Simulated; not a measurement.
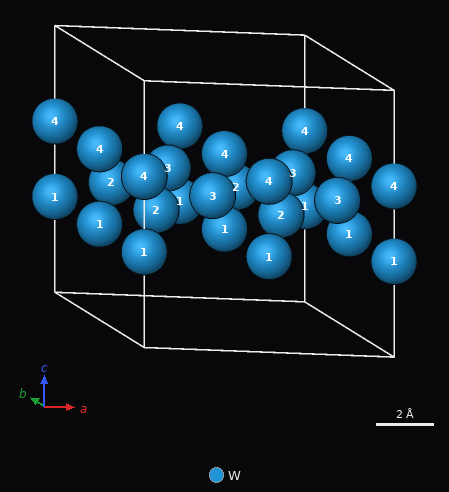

The structure as given in the input (spheres-only view of the 2 × 2 repeat of the cell, with the vacuum cut short, seen slightly off an axis; atoms are numbered from 1 in the order of the input).

# Single-point calculation of W (part 1 of 2)

The run: single-point calculation of W (slab, 4 atoms in the cell). Method and program: DFT, PBE, all-electron LAPW, scalar-relativistic, no spin polarisation.

Figures and captions count atoms from 1; the log counts them from 0 in places.

### Log
```
W: projections on atomic orbitals take those of the free atom 1s2 2s2 2p6 3s2 3p6 3d10 4s2 4p6 4d10 4f14 5s2 5p6 5d4 6s2, of charge +0.00 (hamiltonian.pseudopotentials.projection_atoms)
LAPW: plane waves up to 8.597 Å⁻¹, error target 1.0e-3 eV per atom; small_component_spin mean_spin; W in spheres of 1.378 Å, 44 of its electrons in bands, Dirac shells [] (how accurate: hamiltonian.pseudopotentials.lapw.basis_error, Limitations)
Engine: dft, x86_64-unknown-linux-gnu
Pseudopotentials: kind: all_electron
Pseudopotential: W, LAPW, valence charge 44, lapw/all_electron/scalar/gaussian/W, Koelling and Harmon's equation, gaussian nucleus
Functional definition: PBE
  parameter kappa = 0.804
  parameter beta = 0.06672455060314922
  exchange = pbe_x(kappa = kappa, mu = beta*pi^2/3)
  correlation = pbe_c(beta = beta)
Crystal: 4 atoms, lattice volume = 329.237 Å³
Basis set: ecut = 281.61832264090395 eV, 3531 PW (Γ), exchange–correlation at level 2
Bands: 106, of which v1, the nominal top of the filled ones, is band 88 counted from 1 (87 counted from 0)
Symmetry: 6 space group operations
k-points: 12 of 81 (time reversal used)
Non-local potential: W, projectors of the file, none
Initial density: superposition of atomic densities (neutral atoms: chi_scale 0, normalization atom)
Initial wavefunctions: plane waves of lowest kinetic energy (no species holds an atomic orbital)
Functional: x = pbe(κ = 0.804, μ = 0.2195149727645171), c = pbe(β = 0.06672455060314922)
iter 1 solved again at ethr=8.39e-3 eV; its pass at ethr=1.00e-1 eV (dr2=1.48e1 eV) is discarded
SCF iter   1: F=—  HF=-1756803.383239 eV  |F-HF|=—  |Δ(HF+E_count)|=         —  Δρ=2.95e-2  dr2=1.48e1  ethr=8.39e-3  p=0.000 e·Å  D=2.84e-14 V/Å  ΔV_dip=-0.00 eV  dr2_dipole=2.04e-16  V_vac-E_F(+/−)=6.32/6.32 eV  ⟨swp⟩=2.0  Hψ=7454  notcnv=0
efield: sawtooth ramp at fractional position 0.9500 (placed from the atoms, in the widest stretch of the axis that holds none; the zero of the levels goes with the place), width 0.1000; the density the first Hamiltonian is built on has a dipole p = -0.000 e·Å; the dipole correction subtracts the counter field D = -6.40e-14 V/Å, which shifts the + side's vacuum level by +0.00 eV against the − side's; the planar-averaged density in the ramp window peaks in size at 3.6e-7 e/Å³
preconditioner: auto → LDOS  [metal: Δε(μ)=0.123 eV  Ē_g=24.130 eV  σ=0.080 eV  W_gap=0.36  n_scr=80 (ndim 8)  ℏωp=18.3 eV  f_vac=0.703  D(μ)=3.70/eV (n_scr^D=8)  β→1.0]
SCF iter   2: F=—  HF=-1756802.343809 eV  |F-HF|=—  |Δ(HF+E_count)|=    1.04e0  Δρ=2.94e-2  dr2=1.24e1  ethr=8.39e-3  p=0.000 e·Å  D=6.71e-7 V/Å  ΔV_dip=-0.00 eV  dr2_dipole=4.39e-9  V_vac-E_F(+/−)=3.94/3.94 eV  ⟨swp⟩=3.1  Hψ=3962  notcnv=0
iter 3 solved again at ethr=3.38e-4 eV; its pass at ethr=7.07e-3 eV (dr2=5.95e-1 eV) is discarded
SCF iter   3: F=—  HF=-1756800.254745 eV  |F-HF|=—  |Δ(HF+E_count)|=    2.09e0  Δρ=5.29e-3  dr2=5.96e-1  ethr=3.38e-4  p=0.000 e·Å  D=5.60e-6 V/Å  ΔV_dip=-0.00 eV  dr2_dipole=2.72e-9  V_vac-E_F(+/−)=4.87/4.87 eV  ⟨swp⟩=2.0  Hψ=6265  notcnv=0
SCF iter   4: F=—  HF=-1756800.176875 eV  |F-HF|=—  |Δ(HF+E_count)|=         —  Δρ=1.56e-3  dr2=3.21e-2  ethr=3.38e-4  p=0.000 e·Å  D=3.15e-6 V/Å  ΔV_dip=-0.00 eV  dr2_dipole=1.01e-10  V_vac-E_F(+/−)=4.47/4.47 eV  ⟨swp⟩=3.0  Hψ=3970  notcnv=0
the basis was enlarged: its passes take 1.9 MiB over the memory plan, 1 of 1 planned eigensolver slots
SCF iter   5: F=—  HF=-1756800.178081 eV  |F-HF|=—  |Δ(HF+E_count)|=   1.21e-3  Δρ=6.86e-4  dr2=2.87e-3  ethr=1.82e-5  p=0.000 e·Å  D=1.67e-6 V/Å  ΔV_dip=-0.00 eV  dr2_dipole=3.18e-11  V_vac-E_F(+/−)=4.30/4.30 eV  ⟨swp⟩=3.0  Hψ=3823  notcnv=0
SCF iter   6: F=—  HF=-1756800.173862 eV  |F-HF|=—  |Δ(HF+E_count)|=   4.22e-3  Δρ=3.03e-4  dr2=6.14e-4  ethr=1.63e-6  p=0.000 e·Å  D=9.05e-7 V/Å  ΔV_dip=-0.00 eV  dr2_dipole=3.26e-12  V_vac-E_F(+/−)=4.26/4.26 eV  ⟨swp⟩=3.0  Hψ=3865  notcnv=0
SCF iter   7: F=—  HF=-1756800.174094 eV  |F-HF|=—  |Δ(HF+E_count)|=   2.32e-4  Δρ=1.14e-4  dr2=9.40e-5  ethr=3.49e-7  p=0.000 e·Å  D=4.78e-7 V/Å  ΔV_dip=-0.00 eV  dr2_dipole=9.91e-14  V_vac-E_F(+/−)=4.23/4.23 eV  ⟨swp⟩=3.0  Hψ=3909  notcnv=0
SCF iter   8: F=—  HF=-1756800.174154 eV  |F-HF|=—  |Δ(HF+E_count)|=   6.01e-5  Δρ=4.03e-5  dr2=1.15e-5  ethr=5.34e-8  p=0.000 e·Å  D=2.23e-7 V/Å  ΔV_dip=-0.00 eV  dr2_dipole=5.46e-13  V_vac-E_F(+/−)=4.21/4.21 eV  ⟨swp⟩=3.0  Hψ=3923  notcnv=0
SCF iter   9: F=—  HF=-1756800.174159 eV  |F-HF|=—  |Δ(HF+E_count)|=   5.27e-6  Δρ=1.66e-5  dr2=2.00e-6  ethr=6.53e-9  p=0.000 e·Å  D=1.07e-7 V/Å  ΔV_dip=-0.00 eV  dr2_dipole=4.71e-14  V_vac-E_F(+/−)=4.21/4.21 eV  ⟨swp⟩=3.0  Hψ=3915  notcnv=0
SCF iter  10: F=—  HF=-1756800.174161 eV  |F-HF|=—  |Δ(HF+E_count)|=   1.66e-6  Δρ=5.75e-6  dr2=1.21e-7  ethr=1.14e-9  p=0.000 e·Å  D=4.27e-8 V/Å  ΔV_dip=-0.00 eV  dr2_dipole=3.74e-15  V_vac-E_F(+/−)=4.21/4.21 eV  ⟨swp⟩=3.0  Hψ=3918  notcnv=0
SCF iter  11: F=-1756800.174161 eV  HF=-1756800.174161 eV  |F-HF|=9.66e-8  |Δ(HF+E_count)|=   1.26e-7  Δρ=2.65e-6  dr2=2.48e-8  ethr=6.89e-11  p=0.000 e·Å  D=2.40e-8 V/Å  ΔV_dip=-0.00 eV  dr2_dipole=2.97e-15  V_vac-E_F(+/−)=4.21/4.21 eV  ⟨swp⟩=3.0  Hψ=3916  notcnv=0
SCF 1 converged in 11 iterations: F = -1756800.174161 eV  dr2 = 2.48e-8
```

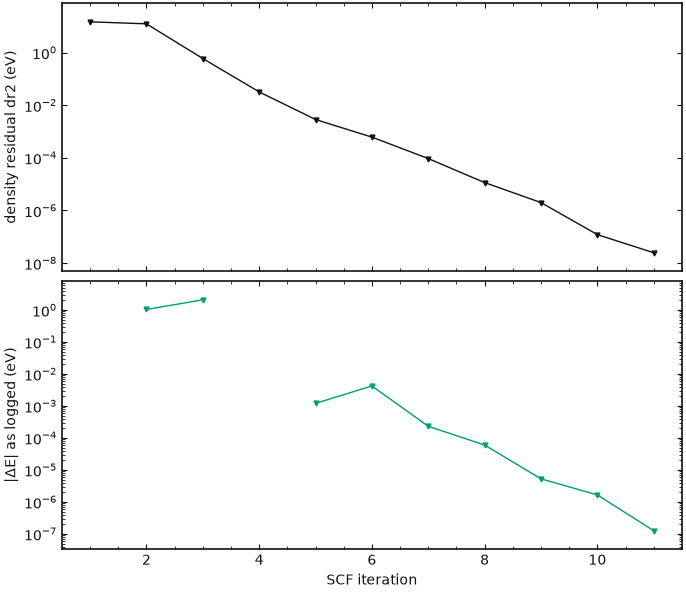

Convergence of the self-consistent field: density residual dr2 and size of the energy change against the SCF iteration. The residual falls at every step.

```
SCF converged after 11 iterations
Free energy (F): -1756800.174161 eV
Harris-Foulkes:  -1756800.174161 eV  (|F-HF|=9.66e-8)
Internal energy: -1756800.055010 eV  (E = F + TS)
E sigma→0 (E₀):  -1756800.114586 eV
Entropy (-TS):   -0.119151 eV (-29.788 meV/atom)
Fermi energy:    2.245011 eV
Dipole field:    D = 0.000000 V/Å  (p = 0.000000 e·Å, saw-weighted, corrected)
Work function:   Φ+ = 4.2052 eV   Φ− = 4.2052 eV
Levels:          The Fermi level and band energies are counted from a zero that moves with the ramp; work functions are not
--- Per-component energies (eV) ---
  E_band       = -22080.381353
  E_kinetic    = 1967485.159079
  E_xc         = -35318.941252
  E_efield     = 0.000000  (sawtooth field / dipole correction)
  E_electrostatic = -3688966.272838  (all electrons and nuclei)
  E_smearing   = -0.119151  (= −TS)
  E_closure    = 0.000000  (closes the sum)
  E_atoms      = -1756763.154492  (free atoms, spherical and without spin; not in F)
  Σ components = -1756800.174161   (vs F -1756800.174161, Δ=0.00e0)
  Basis errors (estimates in eV, not in F): energy 4.2e-4 per atom: plane waves 3.8e-4 (2.2e-4 summed), levels above the bands 1.0e-39, relativity 8.6e-8, radial functions 4.0e-5, core shells 2.1e-8; eigenvalues (radial functions only) 6.1e-7; not estimated: angular momenta, meshes, grids; target (lapw.basis_error) 1.0e-3; muffin-tin radii W 1.378 Å
--- Forces (eV/Å), atoms counted from 1 ---
  atom   1  W      0.00000000     0.00000000     3.60825408
  atom   2  W      0.00000000    -0.00000000     0.50244172
  atom   3  W     -0.00000000     0.00000000    -0.50244163
  atom   4  W     -0.00000000    -0.00000000    -3.60825426
  max |Σ_I F_I| component: 9.19e-8 eV/Å
--- Stress (GPa, compression-positive) ---
       -7.013022       0.000000      -0.000000
        0.000000      -7.013022      -0.000000
       -0.000000      -0.000000      -5.064318
  P = ⅓ Tr σ = -6.3635 GPa (-63.635 kbar)
--- Band table (eV; the first three rows and the last of 12) ---
  k-point 0: bands = ["-415.8800", "-415.8800", "-415.7823", "-415.7823", "-415.7823", "-415.7823", "-415.4949", "-415.4949", "-415.4949", "-415.4949", "-415.4892", "-415.4892", "-230.9091", "-230.9091", "-230.9091", "-230.9091", "-230.8984", "-230.8984", "-230.8129", "-230.8129", "-230.8129", "-230.8129", "-230.5719", "-230.5719", "-230.5719", "-230.5719", "-230.5532", "-230.5532", "-230.5237", "-230.5237", "-230.5237", "-230.5237", "-71.6986", "-71.6684", "-71.4166", "-71.3395", "-36.2893", "-36.0058", "-36.0058", "-35.9508", "-35.9508", "-35.9011", "-35.6237", "-35.6237", "-35.5891", "-35.5659", "-35.2530", "-35.2530", "-26.0734", "-26.0670", "-26.0670", "-26.0575", "-26.0575", "-26.0574", "-26.0388", "-26.0388", "-26.0368", "-26.0368", "-25.9375", "-25.9373", "-25.9370", "-25.9368", "-25.7430", "-25.7399", "-25.7202", "-25.7195", "-25.7195", "-25.7104", "-25.7104", "-25.6981", "-25.6966", "-25.6966", "-25.6941", "-25.6851", "-25.6851", "-25.6631", "-4.6396", "-1.3069", "-1.3069", "-0.9081", "0.1713", "0.5911", "0.5911", "0.5931", "0.5931", "1.4576", "1.4576", "1.8176", "2.0265", "3.5274", "3.6004", "3.6004", "4.2872", "4.2872", "5.0841", "5.0841", "5.1851", "6.2374", "6.2374", "6.4343", "6.4459", "7.8690", "8.5373", "10.1922", "10.5170", "11.1184"]
  k-point 1: bands = ["-415.8800", "-415.8800", "-415.7823", "-415.7823", "-415.7823", "-415.7823", "-415.4949", "-415.4949", "-415.4949", "-415.4949", "-415.4892", "-415.4892", "-230.9091", "-230.9091", "-230.9091", "-230.9091", "-230.8984", "-230.8984", "-230.8129", "-230.8129", "-230.8129", "-230.8129", "-230.5719", "-230.5719", "-230.5719", "-230.5719", "-230.5532", "-230.5532", "-230.5237", "-230.5237", "-230.5237", "-230.5237", "-71.6978", "-71.6680", "-71.4152", "-71.3420", "-36.2958", "-36.0469", "-36.0291", "-35.9208", "-35.9177", "-35.8965", "-35.6689", "-35.6132", "-35.5848", "-35.5128", "-35.2738", "-35.2518", "-26.0734", "-26.0670", "-26.0670", "-26.0575", "-26.0575", "-26.0574", "-26.0388", "-26.0388", "-26.0368", "-26.0368", "-25.9374", "-25.9373", "-25.9370", "-25.9368", "-25.7429", "-25.7400", "-25.7208", "-25.7193", "-25.7183", "-25.7109", "-25.7106", "-25.6996", "-25.6974", "-25.6956", "-25.6920", "-25.6856", "-25.6853", "-25.6637", "-4.4763", "-1.3287", "-1.2154", "-0.9719", "0.0918", "0.3855", "0.4297", "0.8090", "0.8472", "1.3414", "1.5251", "2.0166", "2.0913", "3.5162", "3.5426", "3.7036", "4.1356", "4.2497", "5.0040", "5.1409", "5.1963", "5.8490", "6.0640", "6.5358", "6.5741", "8.0048", "8.6396", "9.7058", "10.5432", "10.5592"]
  k-point 2: bands = ["-415.8800", "-415.8800", "-415.7823", "-415.7823", "-415.7823", "-415.7823", "-415.4949", "-415.4949", "-415.4949", "-415.4949", "-415.4892", "-415.4892", "-230.9091", "-230.9091", "-230.9091", "-230.9091", "-230.8984", "-230.8984", "-230.8129", "-230.8129", "-230.8129", "-230.8129", "-230.5719", "-230.5719", "-230.5719", "-230.5719", "-230.5532", "-230.5532", "-230.5237", "-230.5237", "-230.5237", "-230.5237", "-71.6958", "-71.6671", "-71.4112", "-71.3490", "-36.3149", "-36.1047", "-36.0301", "-35.9062", "-35.8912", "-35.8815", "-35.6982", "-35.5864", "-35.5704", "-35.4596", "-35.3197", "-35.2488", "-26.0733", "-26.0670", "-26.0670", "-26.0576", "-26.0575", "-26.0574", "-26.0390", "-26.0389", "-26.0368", "-26.0368", "-25.9372", "-25.9371", "-25.9369", "-25.9368", "-25.7428", "-25.7403", "-25.7209", "-25.7188", "-25.7167", "-25.7120", "-25.7110", "-25.7019", "-25.6974", "-25.6945", "-25.6884", "-25.6867", "-25.6857", "-25.6656", "-4.0098", "-1.4194", "-1.0592", "-0.9553", "-0.1045", "0.2657", "0.2988", "0.7587", "1.0995", "1.6203", "1.6486", "2.0388", "2.4058", "3.4159", "3.4961", "3.7434", "3.9935", "4.0837", "4.9184", "4.9910", "5.0711", "5.6669", "5.6938", "6.8427", "6.8887", "7.8238", "8.4953", "8.9433", "9.2899", "9.3970"]
```

Time and hardware: the run behind this (4 atoms in its input) took 2.9 min (wall time) on one thread of Intel Xeon Platinum 8488C (Sapphire Rapids), with a peak memory of 0.84 GiB. Command: `dft run input.yaml --threads 1 --pin off --max-ram 3584MiB --backend cpu --events-out ev --progress --plain --runs-dir out`. The host was shared with other jobs. The program was a development build.
